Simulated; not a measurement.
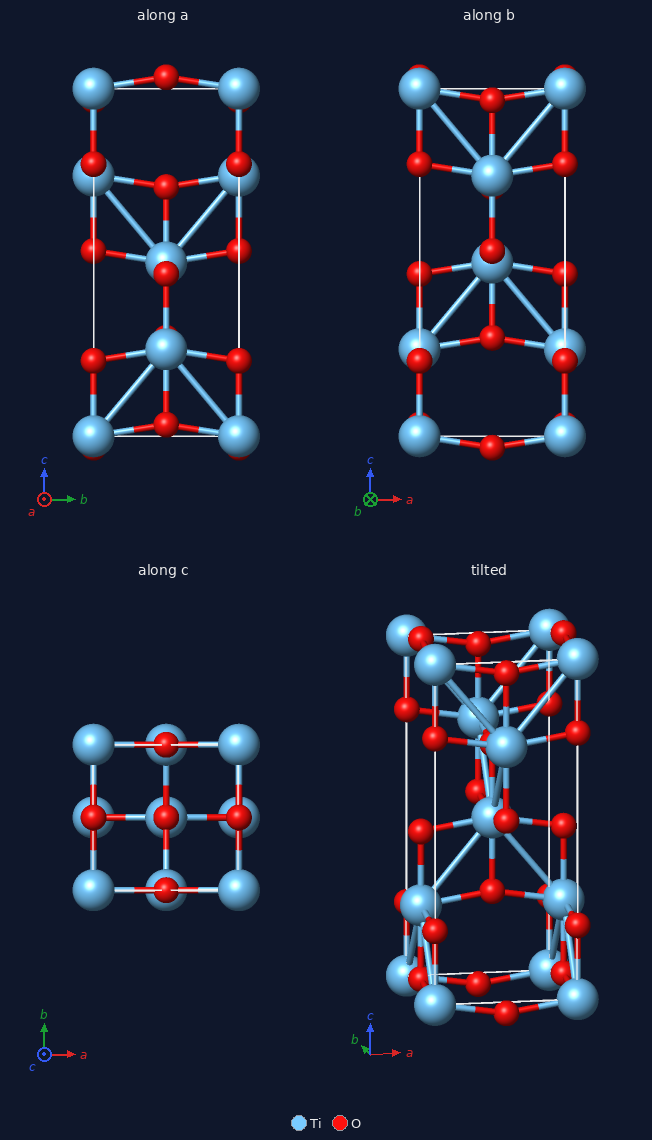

Drawn in the ball-and-stick manner and seen along the a axis, along the b axis, along the c axis and slightly off an axis. The parallelepiped is the conventional unit cell.

Lattice parameters: a = 3.733 Å, b = 3.733 Å, c = 8.922 Å, α = 90.00°, β = 90.00°, γ = 90.00°. Put a along x and b in the xy plane.

Question: From the views, write a POSCAR file, with free fractional coordinates to two decimals.

Answer:
```
Ti O
1.0
     3.733    0.000    0.000
     0.000    3.733    0.000
     0.000    0.000    8.922
Ti O
4 8
Direct
  0.50 0.50 0.50
  0.00 0.50 0.25
  0.00 0.00 0.00
  0.50 0.00 0.75
  0.00 0.00 0.22
  0.00 0.50 0.47
  0.00 0.50 0.03
  0.50 0.50 0.28
  0.50 0.50 0.72
  0.50 0.00 0.97
  0.50 0.00 0.53
  0.00 0.00 0.78
```

Its origin is a known structure type with the cell strained and the atoms shaken on purpose. This is the structure after a relaxation with DFT, PAW plane waves, r2SCAN.

At this level of theory the cell isn't at rest (compressed, at 20 GPa), so its distances can differ from those at equilibrium, the more so the softer the solid.

Timing: the run behind this (6 atoms in its input) took 13 min (wall time) on 2 threads of Intel Xeon Platinum 8259CL (Skylake/Cascade Lake), with a peak memory of 0.95 GiB. The host was shared with other jobs. The program was a development build.
